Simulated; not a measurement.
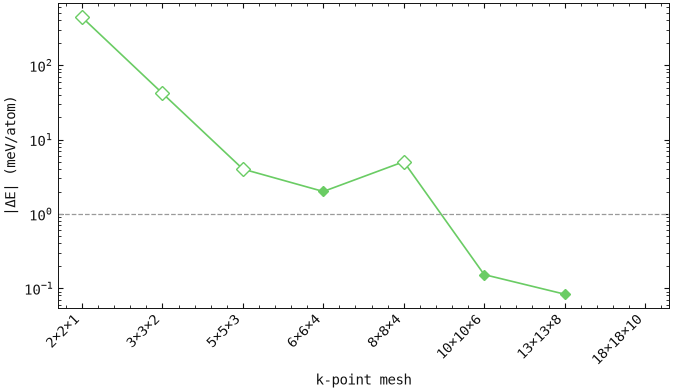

Scan of the k-point mesh.
System: Ti (P6_3/mmc, 2 atoms in the cell).
Method: DFT, LDA (PW92), plane waves (420 eV) with PAW, scalar-relativistic; Fermi–Dirac smearing of 0.1 eV.
ΔE is the free energy less its value at the densest setting, 18×18×10.
Dashed lines or grey bands mark the tolerance: 1 meV/atom.
On logarithmic panels, open markers lie below the reference value and filled ones above.

Q: From which setting is the free energy converged to 1 meV/atom?

A: The free energy is within 1 meV/atom of the densest setting's value from 10×10×6 on. It is off by 440 meV/atom at 2×2×1, 4 meV/atom at 5×5×3 and 5 meV/atom at 8×8×4.

Cost: 8 timed runs behind this (inputs of 2 atoms) took 0.22 to 3 s of wall time each (median 0.52 s), on 2 threads of Arm Neoverse V2. The hosts were shared with other jobs. The program was a development build.
